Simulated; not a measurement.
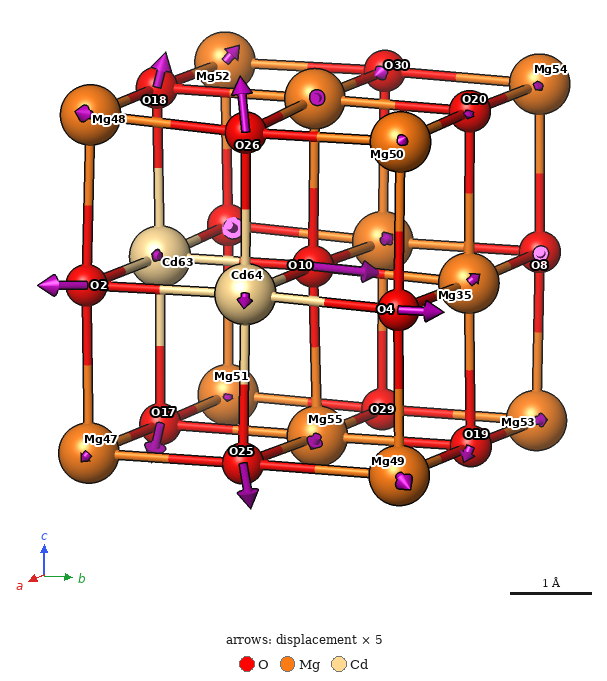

This is a relaxation of crystalline O32Mg30Cd2 (a generated structure, set up in P1). The starting structure is drawn; purple arrows show the displacements (the part carried along by the change of the cell is left out), 5 times their true length.

A ball-and-stick model of the atoms within 4.2 Å of the atom that moves most (axes of the cell of the calculation (origin shifted)), seen slightly off an axis.

Method: DFT, PBEsol, PAW, plane waves. Set-up: plane-wave cutoff 420 eV; k-point mesh 1 × 1 × 1; mesh shifted by (0.25, 0.25, 0.25); no spin polarisation; cell relaxed at fixed shape; force threshold 0.03 eV/Å; at most 80 steps.

### Atoms of which element are displaced furthest, and by how much?

Oxygen: up to 0.18 Å, against 0.08 Å for magnesium.

### Describe the change and its energy.

The atom that moves furthest relative to the cell is an O atom (0.18 Å roughly along [−2 3 −1]). By element the largest moves are O 0.18 Å, Mg 0.08 Å, Cd 0.04 Å. The drawn cell changes as follows: a = b = c 8.486 → 8.509 Å (+0.3 %); the volume changes by +0.8 %. Some distances before and after: Cd–O 2.057 → 2.236 Å, Cd–O 2.081 → 2.258 Å, Cd–O 2.116 → 2.258 Å, Cd–O 2.110 → 2.227 Å. Bond angles that change, for instance: Mg–O–Mg 89.5° → 95.8°, Cd–O–Cd 90.1° → 84.1°, Mg–O–Mg 86.9° → 92.6°. The space group (tolerance 0.01 Å) goes from P1 (No. 1) to Cmmm (No. 65). After 4 geometry steps the energy has fallen by 1.995 eV per cell of the calculation. Largest force component: 3.2 eV/Å at the start, 0.027 eV/Å at the end. Pressure: 2.82 GPa at the start and 0.03 GPa at the end. Cost: 40 s on 7 threads of Arm Neoverse-V2, peak memory 1.6 GiB.
